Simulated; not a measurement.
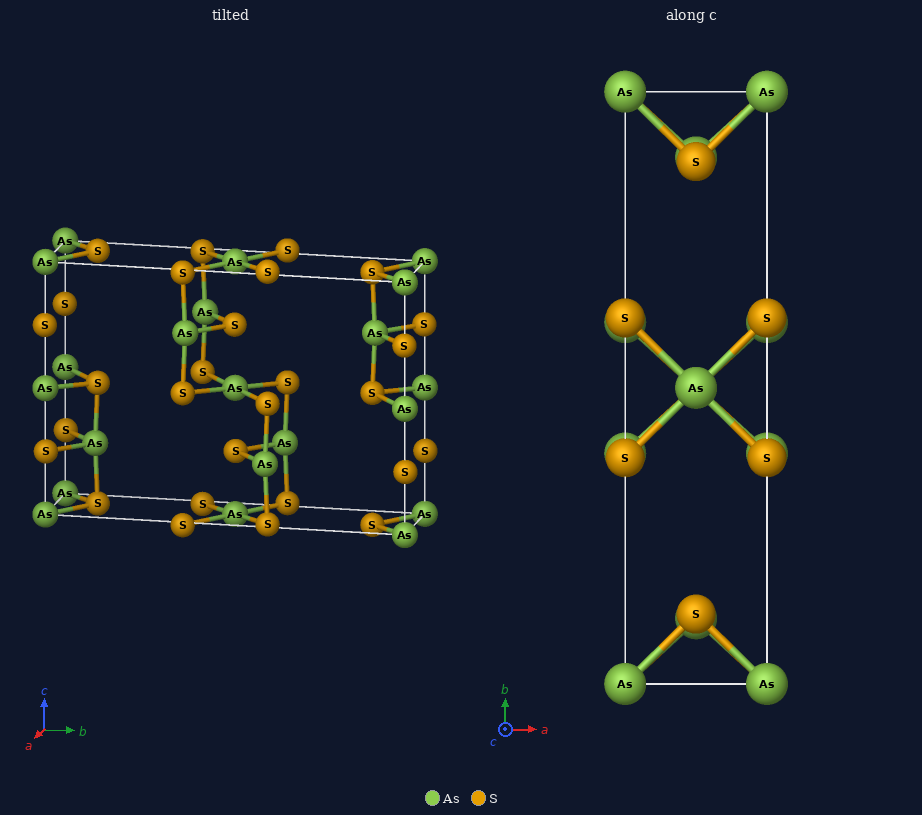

The image is a ball-and-stick drawing of a crystal, viewed slightly off an axis and along the c axis. The outline marks the conventional unit cell.

As2S3, space group Cmcm (No. 63), a = 3.569 Å, b = 14.914 Å, c = 10.535 Å, α = 90.00°, β = 90.00°, γ = 90.00°. The cell started as a structure type filled with these elements by a generator (whether the compound takes this form wasn't checked). Earlier steps of the study, as a rule a relaxation of our own, may have changed the cell and positions, so they can lie some per cent off the listed ones. The program was used for an electronic-structure calculation on it.

This one geometry was computed with an electronic-structure code (DFT, plane waves, PAW) at three levels of theory: PBE, r2SCAN and PBEsol.

Q: Which level gives the highest pressure at this volume, and what does that say about its equilibrium volume?

A: Highest: PBE (0.0 GPa), which points to the largest equilibrium volume. Lowest, with the smallest volume: PBEsol (-2.1 GPa). Levels within 0.5 GPa of each other can't be told apart.

Q: How does the band gap change with the level of theory?

A: All levels give a metal, though semilocal functionals underestimate gaps and can close a small one.

Q: Collect the results in a table.

A:
| level | cutoff (eV) | k-mesh of the run's cell | gap (eV) | pressure (GPa) |
| --- | --- | --- | --- | --- |
| PBE | 420 | 12×12×4 | metal | 0.0 |
| r2SCAN | 500 | 12×12×4 | metal | -1.2 |
| PBEsol | 420 | 12×12×4 | metal | -2.1 |

Gaps are taken on the k-mesh, the band path or extra points of each run.

Wall times with 10 atoms in the input: PBEsol single point, 4.8 min; PBE single point, 4.9 min; r2SCAN single point, 7.8 min. They ran on one thread of AMD EPYC 9R14 (Zen 4). Launch command: `dft run input.yaml --threads 1 --pin off --max-ram 2560MiB --backend cpu --events-out ev --progress --plain --runs-dir out`. This isn't a like-for-like benchmark. The hosts were shared, and the program was a development build.
